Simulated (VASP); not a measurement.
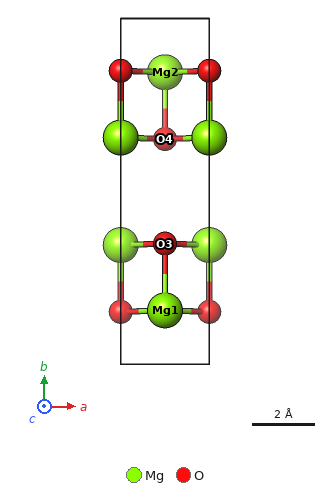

Fig. 1: The structure as given in the input (ball-and-stick view of the cell 2 times as large as that of the calculation, set on its symmetry axes, along the c axis; atoms are numbered from 1 in the order of the input). An atom can appear more than once, as a periodic image. Near neighbours in the periodic cell (some may lie outside the picture): Mg has 5 O at 2.05 to 2.18 Å; O has 5 Mg at 2.05 to 2.18 Å.

## MgO: geometry relaxation (part 1 of 2)

The run: geometry relaxation of MgO (Cmcm, 4 atoms in the cell). Method and program: Kohn-Sham DFT of a periodic cell, PBE, VASP PAW PBE potentials, recommended, no spin polarisation (VASP 6.6.1).

The structure was made by swapping elements on the sites of another compound; it need not be a known phase. It belongs to a series of runs on one base structure; here: ZrSi type (Cmcm, No. 63).

**OSZICAR**
```
N       E                     dE             d eps       ncg     rms          rms(c)
DAV:   1     0.849745086892E+02    0.84975E+02   -0.83802E+03  2528   0.131E+03
DAV:   2    -0.210188355511E+02   -0.10599E+03   -0.95804E+02  3496   0.248E+02
DAV:   3    -0.271601167963E+02   -0.61413E+01   -0.61025E+01  3160   0.669E+01
DAV:   4    -0.272047714312E+02   -0.44655E-01   -0.44643E-01  2764   0.659E+00
DAV:   5    -0.272051243858E+02   -0.35295E-03   -0.35293E-03  3056   0.578E-01    0.111E+01
DAV:   6    -0.231517660947E+02    0.40534E+01   -0.15316E+01  2860   0.328E+01    0.369E+00
DAV:   7    -0.230325224205E+02    0.11924E+00   -0.25663E-01  2816   0.492E+00    0.217E+00
DAV:   8    -0.229766978412E+02    0.55825E-01   -0.16880E-01  3112   0.483E+00    0.407E-01
DAV:   9    -0.229782338103E+02   -0.15360E-02   -0.37422E-02  2808   0.169E+00    0.288E-01
DAV:  10    -0.229772798833E+02    0.95393E-03   -0.64993E-03  2788   0.737E-01    0.276E-02
DAV:  11    -0.229774095307E+02   -0.12965E-03   -0.30940E-04  2620   0.155E-01    0.214E-02
DAV:  12    -0.229774262189E+02   -0.16688E-04   -0.30225E-05  2748   0.556E-02    0.928E-03
DAV:  13    -0.229774253922E+02    0.82677E-06   -0.55982E-06  3052   0.230E-02
   1 F= -.22977425E+02 E0= -.22977425E+02  d E =-.229774E+02
       N       E                     dE             d eps       ncg     rms          rms(c)
DAV:   1    -0.229815225973E+02   -0.40964E-02   -0.89078E-02  2660   0.315E+00    0.457E-01
DAV:   2    -0.229779959464E+02    0.35267E-02   -0.14736E-02  2988   0.108E+00    0.793E-02
DAV:   3    -0.229778845354E+02    0.11141E-03   -0.25435E-04  2600   0.170E-01    0.476E-02
DAV:   4    -0.229778300550E+02    0.54480E-04   -0.61720E-05  3060   0.812E-02    0.746E-03
DAV:   5    -0.229778298192E+02    0.23588E-06   -0.45666E-06  2784   0.200E-02
   2 F= -.22977830E+02 E0= -.22977830E+02  d E =-.404427E-03
       N       E                     dE             d eps       ncg     rms          rms(c)
DAV:   1    -0.229782340257E+02   -0.40397E-03   -0.74844E-03  2656   0.912E-01    0.133E-01
DAV:   2    -0.229779319279E+02    0.30210E-03   -0.12588E-03  3000   0.316E-01    0.229E-02
DAV:   3    -0.229779224767E+02    0.94511E-05   -0.21444E-05  2596   0.496E-02    0.138E-02
DAV:   4    -0.229779174041E+02    0.50726E-05   -0.52206E-06  3040   0.236E-02    0.218E-03
DAV:   5    -0.229779172489E+02    0.15521E-06   -0.36492E-07  1308   0.584E-03
   3 F= -.22977917E+02 E0= -.22977917E+02  d E =-.491857E-03
```

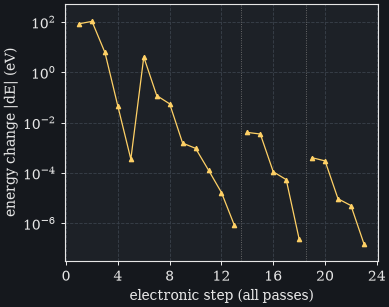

Fig. 2: Convergence of the self-consistent field: energy change |dE| against the electronic step. Each stretch between dotted lines is the SCF of one geometry step of a relaxation. The 3 ionic steps take 5 to 13 electronic steps each. The density is held fixed in the first few steps, and dE rises again when its update begins.

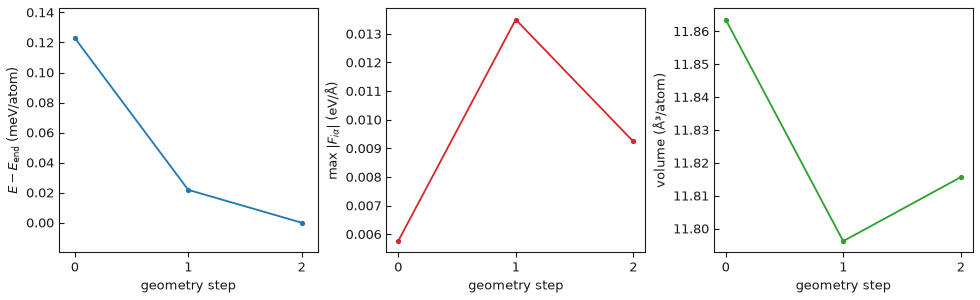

Fig. 3: Progress of the relaxation, step by step (steps are counted from 0). The atoms keep their places relative to the cell (all moves are under 0.005 Å). Cell: a 2.888 → 2.883 Å (−0.2 %), b 11.273 → 11.272 Å (0.0 %), c 2.915 → 2.908 Å (−0.2 %). Volume −0.4 %. Among the contacts that change: Mg1–O4 2.052 → 2.048 Å. The space group stays Cmcm (No. 63). The energy falls by 0.1 meV per atom in 2 geometry steps. Largest force component: 0.0058 eV/Å at the start, 0.0092 eV/Å at the end. (Atoms are counted from 1 in the order of the input.)

**Parts of OUTCAR**
```
SYSTEM = MgO
   EDIFF = 1E-6
   EDIFFG = -0.01
   ENCUT = 600
   GGA = PE
   IBRION = 2
   ISIF = 3
   ISMEAR = 0
   LASPH = .True.
   LREAL = .False.
   NELM = 100
   NSW = 100
   PREC = Accurate

 ion  position               nearest neighbor table
   1  0.344  0.656  0.750-   4 2.05   4 2.05   4 2.05   4 2.05   3 2.18   2 2.96   2 2.96   2 2.96
                             2 2.96
   2  0.656  0.344  0.250-   3 2.05   3 2.05   3 2.05   3 2.05   4 2.18   1 2.96   1 2.96   1 2.96
                             1 2.96
   3  0.151  0.849  0.750-   2 2.05   2 2.05   2 2.05   2 2.05   1 2.18
   4  0.849  0.151  0.250-   1 2.05   1 2.05   1 2.05   1 2.05   2 2.18

  LATTYP: Found a base centered orthorhombic cell.
 ALAT       =     2.8878196494
 B/A-ratio  =     3.9034993716
 C/A-ratio  =     1.0095788071

  Lattice vectors:

 A1 = (   1.4439098247,  -5.6363010933,   0.0000000000)
 A2 = (   1.4439098247,   5.6363010933,   0.0000000000)
 A3 = (   0.0000000000,   0.0000000000,   2.9154815169)

Analysis of symmetry for initial positions (statically):
=====================================================================
 Subroutine PRICEL returns:
 Original cell was already a primitive cell.

 Routine SETGRP: Setting up the symmetry group for a
 base centered orthorhombic supercell.

 Subroutine GETGRP returns: Found  8 space group operations
 (whereof  4 operations were pure point group operations)
 out of a pool of  8 trial point group operations.

The static configuration has the point symmetry C_2h.
 The point group associated with its full space group is D_2h.

Analysis of symmetry for dynamics (positions and initial velocities):
=====================================================================
 Subroutine PRICEL returns:
 Original cell was already a primitive cell.

 Routine SETGRP: Setting up the symmetry group for a
 base centered orthorhombic supercell.

 Subroutine GETGRP returns: Found  8 space group operations
 (whereof  4 operations were pure point group operations)
 out of a pool of  8 trial point group operations.

The dynamic configuration has the point symmetry C_2h.
 The point group associated with its full space group is D_2h.

 Subroutine INISYM returns: Found  8 space group operations
 (whereof  4 operations are pure point group operations),
 and found     1 'primitive' translations

----------------------------------------------------------------------------------------

                                     Primitive cell

  volume of cell :      47.4542

  direct lattice vectors                    reciprocal lattice vectors
     1.443909825 -5.636301093  0.000000000     0.346282013 -0.088710662  0.000000000
     1.443909825  5.636301093  0.000000000     0.346282013  0.088710662  0.000000000
     0.000000000  0.000000000  2.915481517     0.000000000  0.000000000  0.342996515

  length of vectors
     5.818312951  5.818312951  2.915481517     0.357464423  0.357464423  0.342996515

  position of ions in fractional coordinates (direct lattice)
     0.344451105  0.655548895  0.750000000
     0.655548895  0.344451105  0.250000000
     0.151286731  0.848713269  0.750000000
     0.848713269  0.151286731  0.250000000

  ion indices of the primitive-cell ions
   primitive index   ion index
                 1           1
                 2           2
                 3           3
                 4           4

----------------------------------------------------------------------------------------

 KPOINTS: k-points

Automatic generation of k-mesh.
 Grid dimensions read from file:
 generate k-points for:    8    8    8

 Generating k-lattice:

  Cartesian coordinates                     Fractional coordinates (reciprocal lattice)
     0.043285252 -0.011088833  0.000000000     0.125000000  0.000000000  0.000000000
     0.043285252  0.011088833  0.000000000     0.000000000  0.125000000  0.000000000
     0.000000000  0.000000000  0.042874564     0.000000000  0.000000000  0.125000000

  Length of vectors
     0.044683053  0.044683053  0.042874564

  Shift w.r.t. Gamma in fractional coordinates (k-lattice)
     0.000000000  0.000000000  0.000000000

 Subroutine IBZKPT returns following result:
 ===========================================

 Found    105 irreducible k-points:

 Following reciprocal coordinates:
            Coordinates               Weight
  0.000000  0.000000  0.000000      1.000000
  0.125000 -0.000000  0.000000      4.000000
  0.250000 -0.000000  0.000000      4.000000
  0.375000 -0.000000  0.000000      4.000000
  0.500000 -0.000000  0.000000      2.000000
  0.125000  0.125000  0.000000      2.000000
  0.250000  0.125000  0.000000      4.000000
  0.375000  0.125000  0.000000      4.000000
  0.500000  0.125000  0.000000      4.000000
 -0.375000  0.125000  0.000000      4.000000
 -0.250000  0.125000  0.000000      4.000000
 -0.125000  0.125000  0.000000      2.000000
  0.250000  0.250000  0.000000      2.000000
  0.375000  0.250000  0.000000      4.000000
  0.500000  0.250000  0.000000      4.000000
 -0.375000  0.250000  0.000000      4.000000
 -0.250000  0.250000  0.000000      2.000000
  0.375000  0.375000  0.000000      2.000000
  0.500000  0.375000  0.000000      4.000000
 -0.375000  0.375000  0.000000      2.000000
  0.500000  0.500000  0.000000      1.000000
  0.000000  0.000000  0.125000      2.000000
  0.125000 -0.000000  0.125000      8.000000
  0.250000 -0.000000  0.125000      8.000000
 [... further k-points ...]
   k-points           NKPTS =    105   k-points in BZ     NKDIM =    105   number of bands    NBANDS=     12
   number of dos      NEDOS =    301   number of ions     NIONS =      4
   total plane-waves  NPLWV =  55296
   dimension x,y,z NGX =    48 NGY =   48 NGZ =   24
   dimension x,y,z NGXF=    96 NGYF=   96 NGZF=   48
   ions per type =               2   2
   NGX,Y,Z   is equivalent  to a cutoff of  13.71, 13.71, 13.69 a.u.
   NGXF,Y,Z  is equivalent  to a cutoff of  27.43, 27.43, 27.37 a.u.
 SYSTEM =  MgO
   PREC   = accura    normal or accurate (medium, high low for compatibility)
   ISTART =      0    job   : 0-new  1-cont  2-samecut
   ICHARG =      2    charge: 1-file 2-atom 10-const
   ISPIN  =      1    spin polarized calculation?
   LNONCOLLINEAR =      F non collinear calculations
   LSORBIT =      F    spin-orbit coupling
   LASPH  =      T    aspherical Exc in radial PAW
   ENCUT  =  600.0 eV  44.10 Ry    6.64 a.u.  11.62 11.62  5.82*2*pi/ulx,y,z
   NELM   =    100;   NELMIN=  2; NELMDL= -5     # of ELM steps
   EDIFF  = 0.1E-05   stopping-criterion for ELM
   LREAL  =      F    real-space projection
   EDIFFG = -.1E-01   stopping-criterion for IOM
   NSW    =    100    number of steps for IOM
   IBRION =      2    ionic relax: 0-MD 1-quasi-New 2-CG
   NFREE  =      1    steps in history (QN), initial steepest desc. (CG)
   ISIF   =      3    stress and relaxation
   ISYM   =      2    0-nonsym 1-usesym 2-fastsym
   POTIM  = 0.5000    time-step for ionic-motion
   TEBEG  =    0.0;   TEEND  =   0.0 temperature during run
   PSTRESS=    0.0 pullay stress
   NELECT =      16.0000    total number of electrons
   NUPDOWN=      -1.0000    fix difference up-down
   EMIN   =  10.00;   EMAX   =-10.00  energy-range for DOS
   EFERMI =   0.00;   METHOD = LEGACY
   ISMEAR =     0;   SIGMA  =   0.02  broadening in eV -4-tet -1-fermi 0-gaus
   EFERMI_NEDOS =   21; number of points for ismear=-14 and -15
   IALGO  =     38    algorithm
   IMIX   =      4    mixing-type and parameters
     AMIX     =   0.40;   BMIX     =  1.00
     AMIX_MAG =   1.60;   BMIX_MAG =  1.00
  volume/ion in A,a.u.               =      11.86        80.06
  Fermi-wavevector in a.u.,A,eV,Ry     =   1.139436  2.153222 17.664643  1.298315
  Thomas-Fermi vector in A             =   2.276140
   LORBIT       =      0    0 simple, 1 ext, 2 COOP (PROOUT), +10 PAW based schemes
   GGA     = PE    functional components
   LHFCALC =     F    Hartree Fock is set to
   AEXX    =    0.0000 exact exchange contribution
   IVDW    =     0    specifies the selected vdW correction
   LEPSILON=     F    determine dielectric tensor
   LRPA    =     F    only Hartree local field effects (RPA)
 conjugate gradient relaxation of ions
 non-spin polarized calculation
 Gauss-broadening in eV      SIGMA  =   0.02
  energy-cutoff  :      600.00
  volume of cell :       47.45
 maximum number of plane-waves:      1606
 NGX is ok and might be reduce to    48
   NGX = 23   NGY = 23   NGZ = 11

--------------------------------------- Ionic step        1  -------------------------------------------

 number of electron      16.0000001 magnetization

 Free energy of the ion-electron system (eV)
  ---------------------------------------------------
  ext. energy  EPLUGINS =         0.00000000
  ---------------------------------------------------
  free energy    TOTEN  =       -22.97742539 eV

  energy without entropy =      -22.97742539  energy(sigma->0) =      -22.97742539

------------------------ aborting loop because EDIFF is reached ----------------------------------------
```

Cost: the PBE cell relaxation behind this (4 atoms in its input) took 66 s on one MPI rank of Intel Xeon Platinum 8559C (Emerald Rapids). Launch command: `mpirun -np 1 vasp_std > vasp.out`. The host was shared, so the time is rough.
